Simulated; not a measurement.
# W: 5 runs along one coordinate

System: W (3 atoms in the cell).
Method: DFT, LDA (PW92), plane waves (420 eV) with PAW, scalar-relativistic, no spin polarisation.

The 5 runs differ only in the geometry, by an even scaling of the cell at fixed fractional positions.

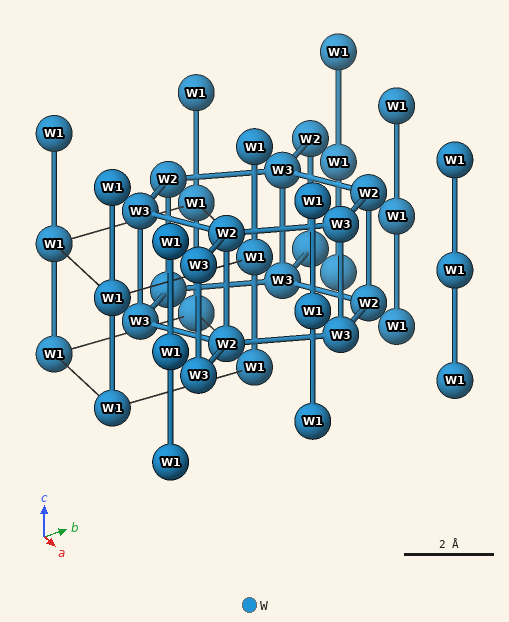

Figure 1. The structure of run 3 (ball-and-stick view of the cell of the calculation, repeated 2 × 2 × 2, seen slightly off an axis; atoms are numbered from 1 in the order of the input).

**Input of run 3**
```yaml
crystal:
  lattice:
    - [4.674205394, 0.0, 0.0]
    - [-2.337102697, 4.0479806137, 0.0]
    - [0.0, 0.0, 2.5993342281]
  atoms:
    - { symbol: W, position: [0.0, 0.0, 0.0] }
    - { symbol: W, position: [0.3333333333, 0.6666666667, 0.5] }
    - { symbol: W, position: [0.6666666667, 0.3333333333, 0.5] }
hamiltonian:
  xc: lda
  pseudopotentials:
    kind: paw
    paw:
      W: "pseudopotentials/W.paw"
basis:
  ecutwfc: 420
  fft_grid_basis: typed
kpoints:
  mp_grid: { grid: [9, 9, 14], shift: [0, 0, 0] }
magnetization:
  spin_polarized: false
scf:
  occupations: { method: fermi_dirac, width: 0.1 }
  lower_state_search: "off"
output:
  stress: true
```

Run 2 differs from it as follows:
```diff
-    - [4.674205394, 0.0, 0.0]
-    - [-2.337102697, 4.0479806137, 0.0]
-    - [0.0, 0.0, 2.5993342281]
+    - [4.5511423916, 0.0, 0.0]
+    - [-2.2755711958, 3.9414049274, 0.0]
+    - [0.0, 0.0, 2.5308986659]
```

**Results, with one run withheld**

```tsv
run	volume per atom (Å³)	free energy per atom, from the lowest run given (meV)	pressure (GPa)
1	13.872	251.55	51.22
2	15.133	?	?
3	16.394	0.00	−10.88
4	17.025	61.24	−19.93
5	17.655	154.59	−27.26
```

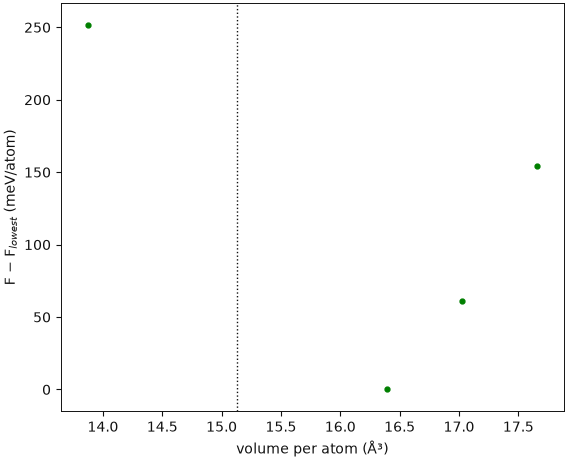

Figure 2. Free energy per atom of the runs given; the dotted line marks run 2.

Estimate the energy of run 2 from the others.

A quadratic polynomial in V^(−2/3) (the Birch–Murnaghan form), fitted to the 4 runs given, misses them by at most 0.11 meV per atom. With x = V^(−2/3) − 0.15669 Å⁻², it reads F = −14.429 − 6039.3 x + 1.3401e+06 x² (meV per atom). At run 2 it gives 5.98 meV per atom, and the run itself gives 5.27. The slope of the fit gives a pressure −dF/dV of 13.93 GPa there, and the run prints 13.91 GPa. The fit has its minimum at 15.781 Å³ per atom, where V d²F/dV² gives 306 GPa. Cell shape and fractional positions are held, so this is the stiffness under even scaling; the relaxed bulk modulus wasn't computed.

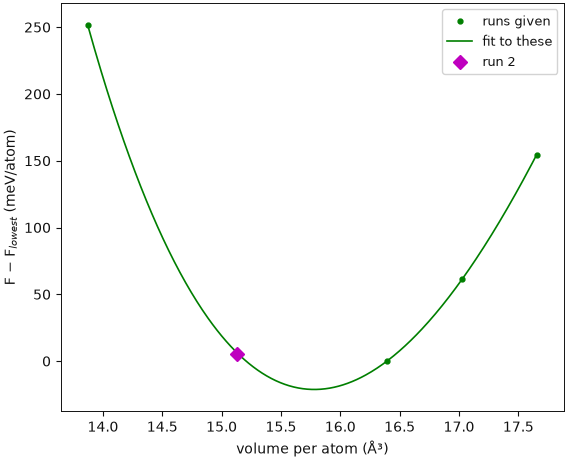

Figure 3. The fit and the withheld run.

**Output, shortened to warnings, some set-up lines, iterations and results (run 2)**
```
Warning: [file] the record states the generating functional pbe (its physics header spells it `PBE`), which answers neither for hamiltonian.xc's functional nor for the lda family's — results may be inconsistent (PPs are generated against a specific XC)
Basis set: ecut = 420 eV, 915 PW (Γ)
Symmetry: 24 space group operations
k-points: 96 of 1134
Initial density: superposition of atomic densities (neutral atoms: chi_scale 0, normalization atom), corrected by the library's trained network
[...]
SCF iter   1: F=—  HF=-30387.893173 eV  |F-HF|=—  |Δ(HF+E_count)|=         —  Δρ=1.11e-2  dr2=5.18e-2  ethr=1.77e-3  ⟨swp⟩=5.1  Hψ=10645  notcnv=0
SCF iter   2: F=—  HF=-30387.886074 eV  |F-HF|=—  |Δ(HF+E_count)|=   7.10e-3  Δρ=7.04e-3  dr2=2.52e-2  ethr=1.23e-4  ⟨swp⟩=1.0  Hψ=3264  notcnv=0
SCF iter   3: F=—  HF=-30387.880655 eV  |F-HF|=—  |Δ(HF+E_count)|=   5.42e-3  Δρ=4.67e-4  dr2=5.02e-5  ethr=5.99e-5  ⟨swp⟩=2.0  Hψ=3152  notcnv=0
SCF iter   4: F=—  HF=-30387.880629 eV  |F-HF|=—  |Δ(HF+E_count)|=   2.56e-5  Δρ=1.14e-4  dr2=4.02e-6  ethr=1.19e-7  ⟨swp⟩=2.2  Hψ=4392  notcnv=0
SCF iter   5: F=-30387.880630 eV  HF=-30387.880630 eV  |F-HF|=9.76e-9  |Δ(HF+E_count)|=   4.33e-7  Δρ=1.39e-5  dr2=4.44e-8  ethr=9.57e-9  ⟨swp⟩=2.2  Hψ=3659  notcnv=0
SCF iter   6: F=-30387.880630 eV  HF=-30387.880630 eV  |F-HF|=2.45e-9  |Δ(HF+E_count)|=   4.61e-9  Δρ=3.00e-6  dr2=3.81e-9  ethr=1.06e-10  ⟨swp⟩=2.4  Hψ=8997  notcnv=0
SCF 1 converged in 6 iterations: F = -30387.880630 eV  dr2 = 3.81e-9
SCF converged after 6 iterations
Free energy (F): -30387.880630 eV
Harris-Foulkes:  -30387.880630 eV  (|F-HF|=2.45e-9)
Internal energy: -30387.772830 eV  (E = F + TS)
E sigma→0 (E₀):  -30387.826730 eV
Entropy (-TS):   -0.107800 eV (-35.933 meV/atom)
Fermi energy:    23.273396 eV
--- Per-component energies (eV) ---
  E_band       = -206.617033
  E_kinetic    = 1362.323113
  E_local      = -1747.080701  (includes V_loc(G=0)·N_el)
  E_nonlocal   = 22.561392
  E_hartree    = 634.196697
  E_xc         = -798.173585
  E_vxc        = -720.735142  (∫ρ·V_xc dr)
  E_paw        = -24930.444368  (= ΣΔE_a)
  E_vpaw       = -392.078539  (= ΣTr[D̂ρ^β])
  E_aug_tail   = -0.000174  (compensation charges beyond the density's cutoff)
  E_ewald      = -4932.004664
  E_core_change = 0.849459  (= ΣΔE_core)
  E_smearing   = -0.107800  (= −TS)
  E_closure    = 0.000000  (closes the sum)
  Σ components = -30387.880630   (vs F -30387.880630, Δ=0.00e0)
--- Stress (GPa, compression-positive) ---
       14.026143       0.000000       0.000000
        0.000000      14.026143       0.000000
        0.000000       0.000000      13.672684
  P = ⅓ Tr σ = 13.9083 GPa (139.083 kbar)
```

Warnings of the run: the PAW datasets were made with another functional. Spin–orbit coupling is left out, which matters for W.

Time and hardware: 5 timed runs behind this (inputs of 3 atoms) took 2.5 to 2.7 s of wall time each (median 2.6 s), on 2 threads (processor not recorded). The program was a development build.
